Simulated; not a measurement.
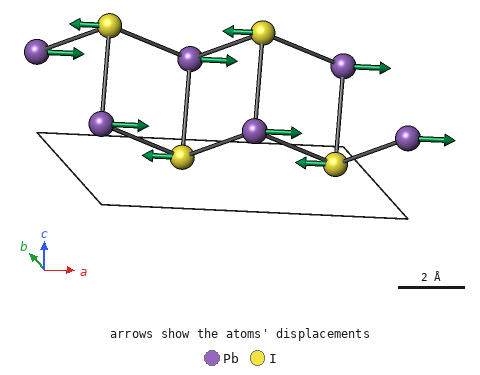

One vibrational mode of a free-standing layer of PbI₂ (a generated structure) at the zone centre. The green arrows are the displacements of the atoms (eigenvector over the root of the mass), of arbitrary overall length and sign. The picture is a ball-and-stick view of the 2 × 1 repeat of the cell, outlined in the plane, without the vacuum, seen from a free direction.

The calculation used DFT PBE, scalar-relativistic, plane waves, PAW. (plane-wave cutoff 420 eV; k-point mesh 6 × 6 × 1; occupations fixed; no spin polarisation)

Frequencies are those without the non-analytic (LO–TO) term.

Describe the mode and give its frequency.

This is the E_u mode (doubly degenerate; one member of the set is drawn) at 53 cm⁻¹, the lowest optical level, infrared-active by symmetry. The Pb sublattice moves against the I sublattice, along a of the drawn cell; the kinetic energy is shared as Pb 55 %, I 45 %.

Time and hardware: the PBE phonon run behind this took 15 min (wall time) on one thread of Arm Neoverse V1, with a peak memory of 1.5 GiB. The host was shared with other jobs. The program was a development build.
